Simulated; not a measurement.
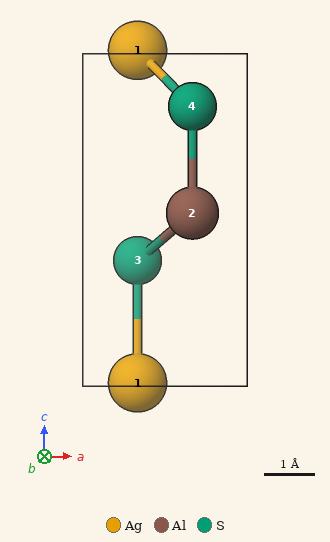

Figure 1. The input geometry (ball-and-stick view of the cell of the calculation, along the b axis; atoms are numbered from 1 in the order of the input). Near neighbours in the crystal (not all of them lie inside the picture): Ag has 4 S at 2.45 to 2.47 Å; Al has 4 S at 2.13 to 2.39 Å; S has 1 Ag at 2.45 Å and 3 Al at 2.39 Å; S has 3 Ag at 2.47 Å and 1 Al at 2.13 Å.

**Run report: AlAgS2, phonon calculation**

- system: AlAgS2 (P3m1, 4 atoms in the cell)
- method: DFT, PBEsol, plane waves, PAW

The structure was built on a prototype by a generator; it need not be a known phase. The run did not end well. The geometry comes from this level: PBEsol. Figures and captions count atoms from 1; the log counts them from 0 in places.

## The input
```yaml
crystal:
  lattice:
    - [3.8079613032, 0.0, 0.0]
    - [-1.9039806516, 3.2977912252, 0.0]
    - [0.0, 0.0, 6.6531576824]
  atoms:
    - { symbol: Ag, position: [0.3333333333, 0.6666666667, 0.0100942874] }
    - { symbol: Al, position: [0.6666666667, 0.3333333333, 0.5205963916] }
    - { symbol: S, position: [0.3333333333, 0.6666666667, 0.3780265543] }
    - { symbol: S, position: [0.6666666667, 0.3333333333, 0.8412827667] }
kpoints:
  mp_grid: { grid: [6, 6, 4] }
hamiltonian:
  xc: pbesol
scf:
  occupations: { method: fixed }
phonons:
  method: dfpt
  dielectric: true
  qpoints: [[0, 0, 0]]
  rigid_motions: translations
```

Hardware: 2 threads of Arm Neoverse N1, 98 GiB of memory available, shared host.

Launch command:
```bash
dft run input.yaml --threads 2 --pin off --max-ram 2211MiB --backend cpu --events-out ev --progress --plain --runs-dir out
```

## Log
```
Engine: dft, aarch64-unknown-linux-gnu
Pseudopotentials: kind: paw
Pseudopotential: Ag, paw, valence charge 19, recommended cutoff 420 eV (normal), Ag.paw
Pseudopotential: Al, paw, valence charge 3, recommended cutoff 420 eV (normal), Al.paw
Pseudopotential: S, paw, valence charge 6, recommended cutoff 420 eV (normal), S.paw
Functional definition: PBEsol
  exchange = pbesol_x
  correlation = pbesol_c
Crystal: 4 atoms, lattice volume = 83.549 Å³
Basis set: ecut = 420 eV, 1631 PW (Γ), exchange–correlation on 54×54×90 points (8 copies of the dense FFT grid, shifted against one another)
Bands: 21, of which v1, the nominal top of the filled ones, is band 17 counted from 1 (16 counted from 0)
Symmetry: 6 space group operations
k-points: 47 of 144 (irreducible under 2 space group operations, time reversal used)
Non-local potential: Ag, projectors of the file, l = 0: 3, l = 1: 2, l = 2: 2, l = 3: 1
Non-local potential: Al, projectors of the file, l = 0: 2, l = 1: 2, l = 2: 1
Non-local potential: S, projectors of the file, l = 0: 2, l = 1: 2, l = 2: 2
PAW form: soft (Blöchl's): semilocal exchange-correlation on the pseudo side does not see the compensation charge
PAW frozen core: Ag, regenerated for the run's functional, and the local potential with it (the file was generated under x = pbe(κ = 0.804, μ = 0.2195149727645171), c = pbe(β = 0.06672455060314922))
PAW frozen core: Al, regenerated for the run's functional, and the local potential with it (the file was generated under x = pbe(κ = 0.804, μ = 0.2195149727645171), c = pbe(β = 0.06672455060314922))
PAW frozen core: S, regenerated for the run's functional, and the local potential with it (the file was generated under x = pbe(κ = 0.804, μ = 0.2195149727645171), c = pbe(β = 0.06672455060314922))
PAW one-centre angular grid: Ag, 590 points (default); XC on 64 Gauss nodes
PAW one-centre angular grid: Al, 110 points (default); XC on 64 Gauss nodes
PAW one-centre angular grid: S, 110 points (default); XC on 64 Gauss nodes
Initial density: superposition of atomic densities (neutral atoms: chi_scale 0, normalization atom), corrected by the library's trained network
Initial wavefunctions: pseudopotential atomic-orbital guess
Functional: x = pbesol(κ = 0.804, μ = 0.12345679012345678), c = pbesol(β = 0.046)
SCF iter   1: F=—  HF=-9818.852976 eV  |F-HF|=—  |Δ(HF+E_count)|=         —  Δρ=4.05e-3  dr2=3.62e-2  ethr=1.77e-3  ⟨swp⟩=5.0  Hψ=4159  notcnv=0  defer=88
preconditioner: auto → Resta (q_TF=auto, 2.349 Å⁻¹)  ε∞=6.7  [insulator: Δε(μ)=0.134 eV  Ē_g=8.663 eV  n_scr=22 (ndim 8)  ℏωp=20.7 eV  f_vac=0.009  ε∞_Penn≈6.7]
SCF iter   2: F=—  HF=-9818.846155 eV  |F-HF|=—  |Δ(HF+E_count)|=   6.82e-3  Δρ=1.96e-3  dr2=1.10e-2  ethr=1.07e-4  ⟨swp⟩=2.0  Hψ=1457  notcnv=0  defer=94
SCF iter   3: F=—  HF=-9818.842902 eV  |F-HF|=—  |Δ(HF+E_count)|=   3.25e-3  Δρ=6.49e-4  dr2=9.89e-4  ethr=3.23e-5  ⟨swp⟩=2.1  Hψ=1549  notcnv=0  defer=94
SCF iter   4: F=—  HF=-9818.842662 eV  |F-HF|=—  |Δ(HF+E_count)|=   2.40e-4  Δρ=4.75e-4  dr2=2.12e-4  ethr=2.91e-6  ⟨swp⟩=2.1  Hψ=1607  notcnv=0  defer=94
SCF iter   5: F=—  HF=-9818.842624 eV  |F-HF|=—  |Δ(HF+E_count)|=   3.74e-5  Δρ=1.18e-4  dr2=1.77e-5  ethr=6.22e-7  ⟨swp⟩=2.0  Hψ=1733  notcnv=0  defer=83
SCF iter   6: F=—  HF=-9818.842618 eV  |F-HF|=—  |Δ(HF+E_count)|=   6.25e-6  Δρ=3.16e-5  dr2=1.07e-6  ethr=5.20e-8  ⟨swp⟩=2.2  Hψ=1402  notcnv=0  defer=4
SCF iter   7: F=—  HF=-9818.842620 eV  |F-HF|=—  |Δ(HF+E_count)|=   1.64e-6  Δρ=8.15e-6  dr2=7.55e-8  ethr=3.14e-9  ⟨swp⟩=2.0  Hψ=1489  notcnv=0
SCF iter   8: F=—  HF=-9818.842620 eV  |F-HF|=—  |Δ(HF+E_count)|=   7.61e-8  Δρ=1.62e-6  dr2=2.62e-9  ethr=2.22e-10  ⟨swp⟩=2.0  Hψ=1584  notcnv=0
SCF iter   9: F=—  HF=-9818.842620 eV  |F-HF|=—  |Δ(HF+E_count)|=   3.30e-9  Δρ=3.58e-7  dr2=1.65e-10  ethr=7.70e-12  ⟨swp⟩=2.0  Hψ=1540  notcnv=0
SCF iter  10: F=-9818.842620 eV  HF=-9818.842620 eV  |F-HF|=0.00e0  |Δ(HF+E_count)|=  1.78e-10  Δρ=1.07e-7  dr2=1.65e-11  ethr=1.00e-12  ⟨swp⟩=7.9  Hψ=5943  notcnv=0
SCF 1 converged in 10 iterations: F = -9818.842620 eV  dr2 = 1.65e-11
  greatest PAW one-centre occupation: 1.001 electrons in one spin orbital (limit 2), on the Ag atom at site 0 (counted from 0), in its partial waves of l = 0
```

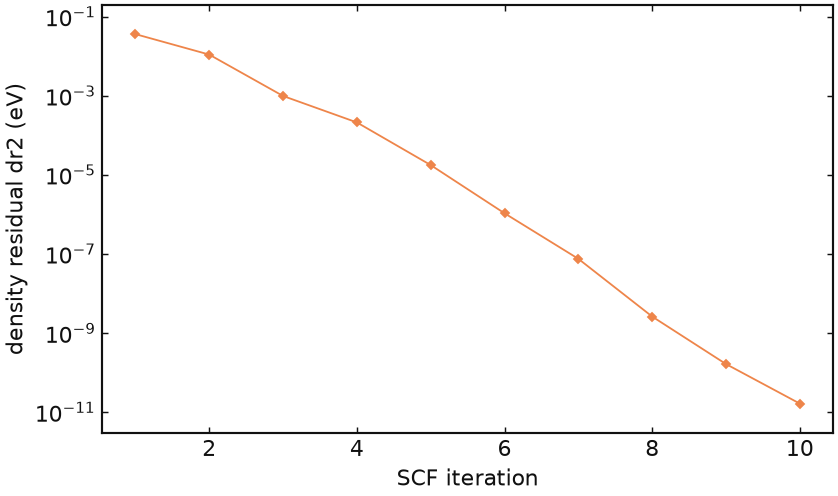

Figure 2. Convergence of the self-consistent field: density residual dr2 against the SCF iteration. The run ended after 10 iterations.

```
NSCF: frozen V_eff on 40 k-points
DFPT response loops at Γ: preconditioner auto → Resta (q_TF=auto, 2.349 Å⁻¹)  ε∞=89.2 (no band partly filled); β = 1.00, the filter's whole step (`scf.mixing.beta` (0.50) is not read by the response loops at its default; to damp them type it under 1.00, their step now; it binds the ground state too); Broyden in place of MSR1
Step cancelled. What follows is not a result of the run: it is the report of the last solve that finished, which converged after 10 SCF iterations.
Free energy (F): -9818.842620 eV
Harris-Foulkes:  -9818.842620 eV  (|F-HF|=0.00e0)
Internal energy: -9818.842620 eV  (E = F + TS)
E sigma→0 (E₀):  -9818.842620 eV
Fermi energy:    7.856656 eV
--- Per-component energies (eV) ---
  E_band       = -388.784225
  E_kinetic    = 765.672577
  E_local      = -4343.024370  (includes V_loc(G=0)·N_el)
  E_nonlocal   = 150.760614
  E_hartree    = 1950.909976
  E_xc         = -414.852093
  E_vxc        = -437.717536  (∫ρ·V_xc dr)
  E_paw        = -5458.759998  (= ΣΔE_a)
  E_vpaw       = -426.295600  (= ΣTr[D̂ρ^β])
  E_aug_tail   = 0.000301  (compensation charges beyond the density's cutoff)
  E_ewald      = -2470.015405
  E_core_change = 0.465777  (= ΣΔE_core)
  E_smearing   = -0.000000  (= −TS)
  E_closure    = 0.000000  (closes the sum)
  Σ components = -9818.842620   (vs F -9818.842620, Δ=0.00e0)
--- Band table (eV; the first three rows and the last of 47) ---
  k-point 0: bands = ["-83.3941", "-46.9781", "-46.8995", "-46.8995", "-7.3373", "-5.2930", "0.9067", "2.5788", "2.9614", "2.9614", "3.6118", "3.6118", "4.3985", "4.3985", "6.2251", "7.8567", "7.8567", "7.8642", "9.9715", "11.2185", "11.2185"]
  k-point 1: bands = ["-83.3941", "-46.9781", "-46.8995", "-46.8995", "-7.3110", "-5.3538", "1.0134", "2.7167", "2.9379", "2.9379", "3.6113", "3.6113", "4.4564", "4.4564", "5.5634", "7.7791", "7.7791", "8.2483", "10.3732", "11.2828", "11.2828"]
  k-point 2: bands = ["-83.3941", "-46.9781", "-46.8995", "-46.8995", "-7.2834", "-5.4152", "1.1163", "2.9143", "2.9156", "2.9156", "3.6111", "3.6111", "4.5140", "4.5140", "5.0088", "7.7022", "7.7022", "8.3896", "11.2647", "11.3452", "11.3452"]
  k-point 46: bands = ["-83.3940", "-46.9777", "-46.9027", "-46.9009", "-6.4847", "-4.9316", "0.3873", "1.9786", "2.2607", "2.7630", "3.1781", "3.5021", "4.0714", "4.5172", "4.9607", "5.7626", "6.4495", "9.6923", "10.4806", "11.3578", "12.4125"]
End of that report.
Error: SIGTERM received: cancelled by the caller after 7389 completed visits to k-points in the stopped stage of the field's basis
The harmonic force constants that this run solved are whole in [file]
```

## What the run reported

| quantity | value |
| --- | --- |
| outcome | stopped at the time limit |
| space group (tolerance 0.01 Å) | P3m1 (156) |
| wall time | 9.2 min (CPU time 18 min) |
| peak memory | 0.69 GiB |

The run was cut off by its time limit, so the output is incomplete.
